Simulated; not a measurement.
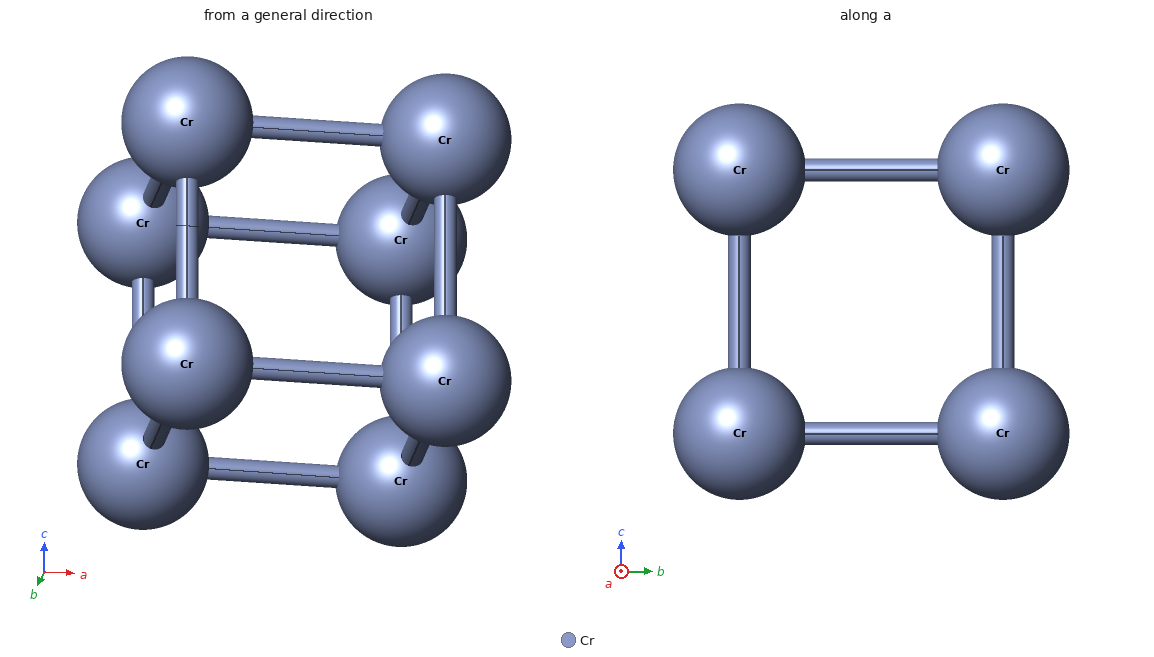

Ball-and-stick drawing of the structure, looking from a general direction and along the a axis. One conventional unit cell is outlined, and atoms on its boundary appear in each equivalent place.

Edges and angles: a = 2.308 Å, b = 2.308 Å, c = 2.308 Å, α = 90.00°, β = 90.00°, γ = 90.00°.

Bonds shown: Cr–Cr up to 2.58 Å (cut-off distances).

The composition is Cr.

Question: Identify the space group.

Answer: Pm-3m (No. 221), with Cr on 1a.

Question: What structure family is shown?

Answer: Simple cubic (α-Po type).

Question: What kind of network do the bonds form?

Answer: The bonds build a three-dimensional framework.

The model was built from a textbook structure type filled with this element (whether it is the usual form wasn't checked). Relaxation method: DFT PBEsol, scalar-relativistic, plane waves, PAW.

Time and hardware: the PBEsol cell relaxation behind this took 15 s on one thread (processor not recorded). The program was a development build.
